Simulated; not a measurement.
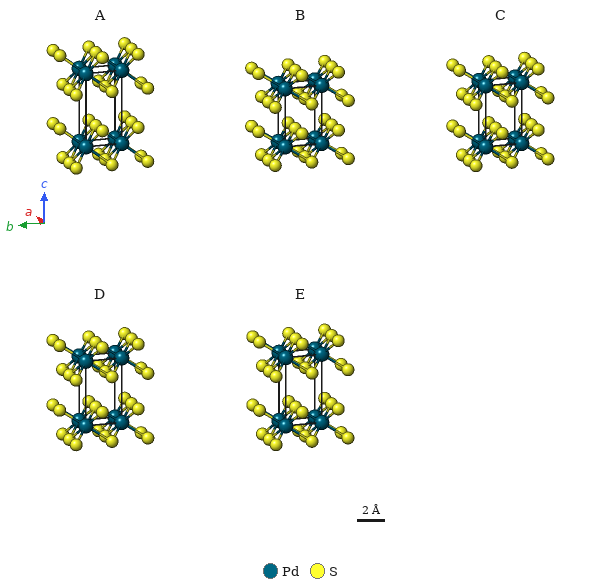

5 geometries from one relaxation of solid PdS2 (built on the CdI2 type), in shuffled order. Style: ball-and-stick. Shown: the cell of the calculation, from a free direction.

These are results of an electronic-structure code, DFT PBEsol, scalar-relativistic, plane waves, PAW, not measurements. (plane-wave cutoff 420 eV; k-point mesh 10 × 10 × 6; occupations gaussian; smearing width 0.05 eV; no spin polarisation; cell and atoms relaxed; force threshold 0.01 eV/Å; at most 60 steps)

> Order the frames from highest to lowest energy.

A, E, D, C, B. They are steps 0, 2, 3, 4, 9, at +138 meV per atom, +29.0 meV per atom, +19.7 meV per atom, +7.7 meV per atom relative to the last. Over 7 accepted moves (9 points after the start) the energy falls by 138 meV per atom. The largest force component goes from 1.6 to 0.003 eV/Å. The pressure goes from −9.44 to 0.02 GPa. The line search rejected the trial step at point 6 of the run, counted from 0. The SCF was repeated once at an unchanged geometry on a basis and grid sized afresh for the cell, which shifted the energy by 0.3 meV per atom at most. The largest moves relative to the cell, 0.079 Å, are those of S atoms. Pd stays in place. The drawn cell changes as follows: a = b 3.491 → 3.568 Å (+2.2 %), c 5.632 → 4.471 Å (−20.6 %); the volume changes by −17.0 %. Some distances before and after: S–S 3.444 → 2.913 Å, Pd–S 2.465 → 2.387 Å. Bond angles that change, for instance: S–Pd–S 89.8° → 83.3°, Pd–S–Pd 90.2° → 96.7°, S–Pd–S 90.2° → 96.7°. The space group stays P-3m1 (No. 164).

The PBEsol cell relaxation behind this (3 atoms in its input) took 13 s of wall time on 4 threads (processor not recorded). Launch command: `dft run input.yaml --threads 4 --pin off --max-ram 4096MiB --backend cpu --events-out ev --progress --plain --runs-dir out`. The program was a development build.
